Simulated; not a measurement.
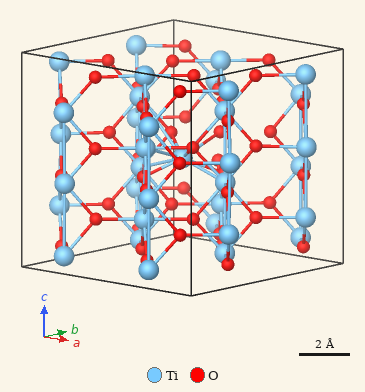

This is the input geometry for a relaxation of a defect cell of composition Ti24O49 (cell charge +1). A ball-and-stick model of the cell of the calculation (origin shifted), seen from a free direction.

Level of theory: DFT, PBEsol, PAW, plane waves.

(plane-wave cutoff 420 eV; k-point mesh 1 × 1 × 1; mesh shifted by (0.25, 0.25, 0.25); collinear spin; atoms relaxed in a fixed cell; force threshold 0.03 eV/Å; at most 80 steps)

```
CELL_PARAMETERS angstrom
9.18283 0.00000 0.00000
0.00000 9.18283 0.00000
0.00000 0.00000 8.81661
ATOMIC_POSITIONS crystal
Ti 0.99675 0.00069 0.99591
Ti 0.00182 0.00400 0.32922
Ti 0.99718 0.99872 0.66673
Ti 0.00157 0.50098 0.00086
Ti 0.00443 0.50281 0.32846
Ti 0.00149 0.50115 0.66774
Ti 0.49786 0.99896 0.99957
Ti 0.50204 0.00289 0.33197
Ti 0.49910 0.00173 0.66936
Ti 0.50389 0.49983 0.99649
Ti 0.50220 0.49820 0.66473
Ti 0.25017 0.25389 0.17005
Ti 0.24642 0.25035 0.49920
Ti 0.24933 0.25076 0.83191
Ti 0.24921 0.75351 0.16911
Ti 0.24824 0.74928 0.50024
Ti 0.25069 0.74761 0.83251
Ti 0.75320 0.24818 0.16832
Ti 0.74740 0.25209 0.50037
Ti 0.74832 0.25139 0.83736
Ti 0.74976 0.74990 0.16748
Ti 0.75137 0.74879 0.50311
Ti 0.75013 0.74849 0.83551
Ti 0.50096 0.24858 0.24824
O 0.49866 0.49943 0.33196
O 0.15133 0.15090 0.00041
O 0.15372 0.15477 0.33504
O 0.15159 0.14827 0.67063
O 0.15007 0.64836 0.99915
O 0.15334 0.65593 0.33101
O 0.15456 0.65158 0.66156
O 0.65150 0.15173 0.99749
O 0.65014 0.15039 0.33186
O 0.65284 0.15437 0.66770
O 0.65050 0.65646 0.99821
O 0.65714 0.65394 0.33112
O 0.64971 0.65163 0.66432
O 0.34801 0.34815 0.99719
O 0.34407 0.34730 0.33184
O 0.35154 0.35065 0.66470
O 0.34705 0.84980 0.00227
O 0.34739 0.84546 0.33158
O 0.34780 0.84526 0.66512
O 0.84764 0.34563 0.00286
O 0.84718 0.34654 0.33616
O 0.84406 0.34739 0.66421
O 0.84752 0.84672 0.99579
O 0.84656 0.84486 0.33164
O 0.84566 0.84761 0.66536
O 0.10058 0.40255 0.16661
O 0.10187 0.39869 0.49896
O 0.09705 0.40521 0.83416
O 0.09770 0.90157 0.16390
O 0.09878 0.90175 0.50149
O 0.09806 0.90230 0.83490
O 0.60046 0.40812 0.16705
O 0.59996 0.40394 0.50179
O 0.59952 0.39990 0.83354
O 0.59901 0.90182 0.16513
O 0.59807 0.90431 0.49981
O 0.59932 0.90523 0.83543
O 0.40604 0.09691 0.17023
O 0.40373 0.09750 0.49876
O 0.39721 0.09723 0.83323
O 0.40069 0.59567 0.17158
O 0.40248 0.59624 0.50360
O 0.40588 0.59940 0.82797
O 0.90502 0.09459 0.16624
O 0.90026 0.10212 0.49819
O 0.90355 0.09828 0.82863
O 0.90197 0.59975 0.17015
O 0.90160 0.59788 0.50136
O 0.89903 0.60067 0.83444
```

### Where does the relaxation end?

After 12 geometry steps the energy has fallen by 9.369 eV per cell of the calculation. Largest force component: 7.9 eV/Å at the start, 0.02 eV/Å at the end. Ti24 moves most: 0.93 Å roughly along [0 2 3]. Largest moves by element: Ti 0.93 Å, O 0.40 Å. The cell stays as it was. Near-neighbour distances that change, for instance: Ti24–O57 2.803 → 1.847 Å, Ti7–Ti24 3.172 → 4.032 Å, Ti12–Ti24 2.404 → 3.072 Å, Ti8–Ti24 2.374 → 3.019 Å. New near contacts form: Ti24–O57 (2.80 → 1.85 Å). Near contacts open: Ti24–O62 (1.78 → 2.42 Å). Among the angles between lasting bonds that change: Ti12–O39–Ti24 80.3° → 108.2°, Ti19–O33–Ti24 114.7° → 93.5°, Ti18–O56–Ti24 76.6° → 97.2°. The run took 29 s on 1 × NVIDIA GB300 Max-Q with 8 threads of Arm Neoverse-V2, peak memory 2 GiB.

Step by step:

```
step  E − E(0), meV/atom  largest force component, eV/Å
   0                0.00                         7.8926
   1              -69.18                         5.1189
   2             -107.98                         0.8729
   3             -118.17                         0.9819
   4             -124.03                         0.4925
   5             -125.93                         1.0926
   6             -127.75                         0.5029
   7             -127.99                         0.2884
   8             -128.17                         0.1932
   9             -128.28                         0.1875
  10             -128.30                         0.0957
  11             -128.34                         0.0200
  12             -128.34                         0.0200
```

The end point in the same view:

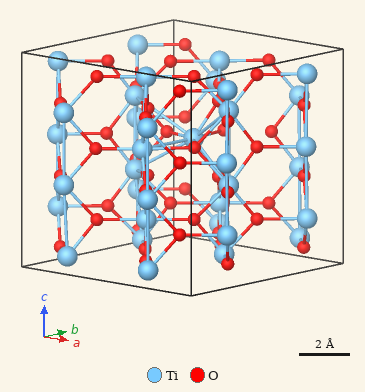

Limits of the set-up: the cell is charged, on a uniform background, and energies carry no finite-size correction.
